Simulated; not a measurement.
System: Nb2Bi2PbO9, space group P1, 14 atoms in the cell, a distorted cell.

```cif
data_structure
_symmetry_space_group_name_H-M 'P 1'
_symmetry_Int_Tables_number 1
_cell_length_a 3.8033
_cell_length_b 13.3170
_cell_length_c 4.0072
_cell_angle_alpha 77.527
_cell_angle_beta 89.561
_cell_angle_gamma 96.119
_cell_volume 196.94
loop_
_atom_site_label
_atom_site_type_symbol
_atom_site_fract_x
_atom_site_fract_y
_atom_site_fract_z
_atom_site_occupancy
Bi1 Bi 0.20733 0.40622 0.78516 1
Bi2 Bi 0.79912 0.59686 0.19825 1
O1 O 0.25133 0.50040 0.24688 1
O2 O 0.51050 0.99886 0.49636 1
Pb1 Pb 0.99091 0.99759 0.00609 1
O3 O 0.08448 0.17457 0.40894 1
O4 O 0.41266 0.82485 0.08109 1
Nb1 Nb 0.41478 0.82527 0.58350 1
Nb2 Nb 0.59051 0.17638 0.42121 1
O5 O 0.32817 0.64450 0.67208 1
O6 O 0.67772 0.35322 0.32318 1
O7 O 0.91104 0.82440 0.59532 1
O8 O 0.58863 0.17695 0.90978 1
O9 O 0.74064 0.49638 0.75274 1
```

Method: DFT with revPBE, PAW plane waves, no spin polarisation, 5×2×5 k mesh, 420 eV cutoff.

What will the density of states look like?

There is a gap; over the k points computed it is 0.50 eV. By projected weight, the top eV of the valence band is O 2p (85 %); the bottom eV of the conduction band is Nb 4d (65 %) and O 2p (20 %). The gap is of charge-transfer type, from anion p to metal d states.

The atoms aren't at rest in this cell (largest force 5.0 eV/Å), so the relaxed material can differ. Spin-orbit coupling is left out, which matters for Bi and Pb.

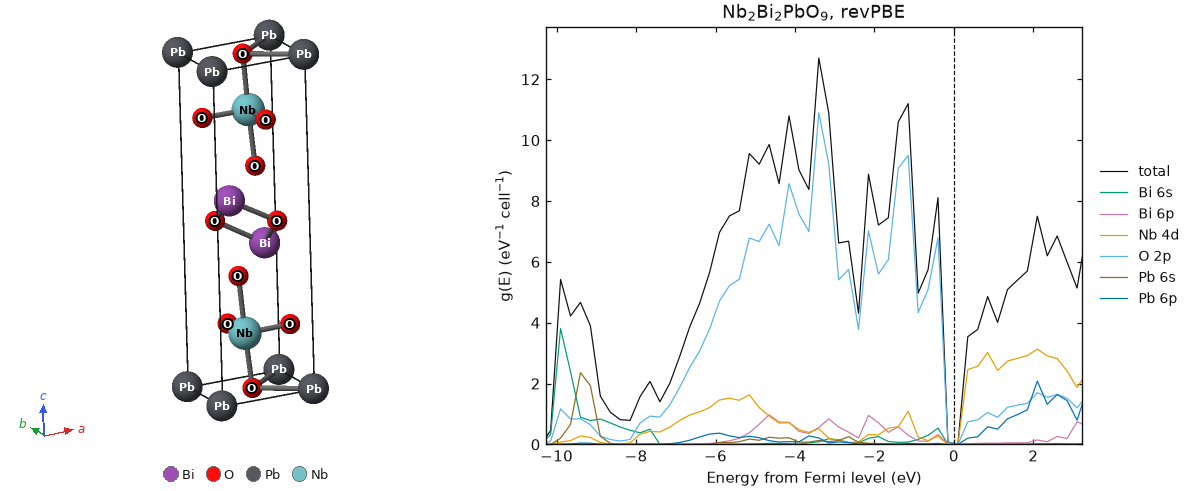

Density of states, beside the structure. Energies are counted from the Fermi level. The partial curves are projected on Löwdin-orthogonalised atomic shells.

The run behind this (14 atoms in its input) needed 93 s of wall time on 2 threads (processor not recorded). The program was a development build.
